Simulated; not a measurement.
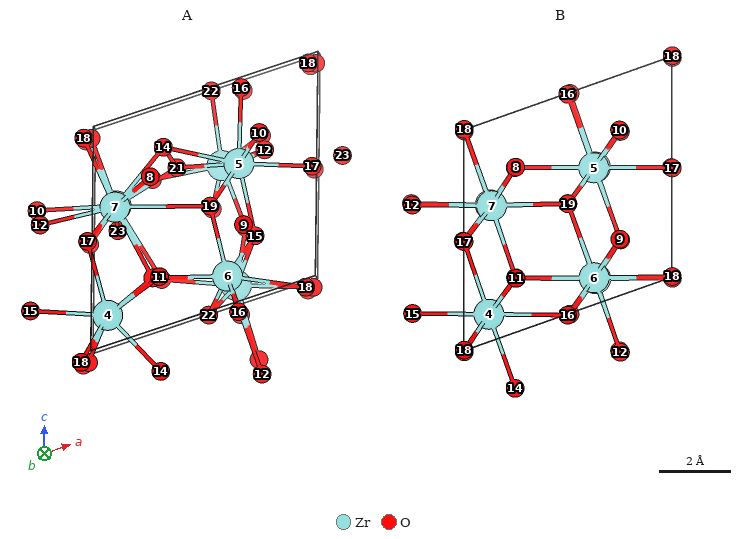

Two geometries of crystalline Zr$_{7}$O$_{16}$ (a generated structure, set up in P1) (coarse preliminary run), drawn at one scale. One is the start of a relaxation, the other its converged end. Style: ball-and-stick. Shown: the cell of the calculation, reduced to other axes (origin shifted), along the b axis. Lengths and directions refer to the drawn axes.

Method: DFT PBE, scalar-relativistic, plane waves, PAW. Set-up: plane-wave cutoff 420 eV; k-point mesh 2 × 2 × 2; occupations gaussian; smearing width 0.1 eV; mesh shifted by (0.5, 0.5, 0.5); no spin polarisation; cell and atoms relaxed; force threshold 0.04 eV/Å; at most 50 steps.

Question: Which geometry has the lower energy?

Answer: Structure A is the relaxed one. Case: 1 of 8 Zr atoms taken out at random. After 26 accepted moves (34 points after the start) the energy has fallen by 111 meV per atom. Largest force component: 0.99 eV/Å at the start, 0.031 eV/Å at the end. The pressure goes from −1.53 to −0.02 GPa. The line search rejected the trial steps at points 3, 11, 23, 26, 29, 31 of the run, counted from 0. The SCF was repeated twice at an unchanged geometry on a basis and grid sized afresh for the cell, which shifted the energy by 8.4 meV per atom at most. The largest move relative to the cell is that of an O atom, 1.46 Å along [−2 −2 3]. Largest moves by element: O 1.46 Å, Zr 0.40 Å. The volume changes by +9.6 %, with a 7.235 → 7.647 Å (+5.7 %), b 7.235 → 7.242 Å (+0.1 %), c 7.235 → 7.285 Å (+0.7 %), α 60.0° → 61.5°, β 60.0° → 61.0°, γ 60.0° → 61.3°. Some distances before and after: O–Zr 2.274 → 3.825 Å, O–Zr 2.236 → 3.721 Å, O–Zr 2.155 → 3.432 Å, O–O 2.562 → 1.469 Å. Near contacts open: O–Zr (2.15 → 3.43 Å), O–Zr (2.23 → 3.02 Å), O–Zr (2.24 → 3.72 Å), O–Zr (2.26 → 2.96 Å). Among the angles between lasting bonds that change: Zr–O–Zr 110.4° → 152.7°, Zr–O–Zr 112.6° → 149.7°, O–Zr–O 109.1° → 73.5°. The space group stays P1 (No. 1). Cost: 3.6 min on 4 threads of Intel(R) Xeon(R) Platinum 8259CL CPU @ 2.50GHz (Skylake/Cascade Lake) (shared host), peak memory 1 GiB.

Limits of the set-up: the k-point mesh may be coarse for a cell with partly filled bands.
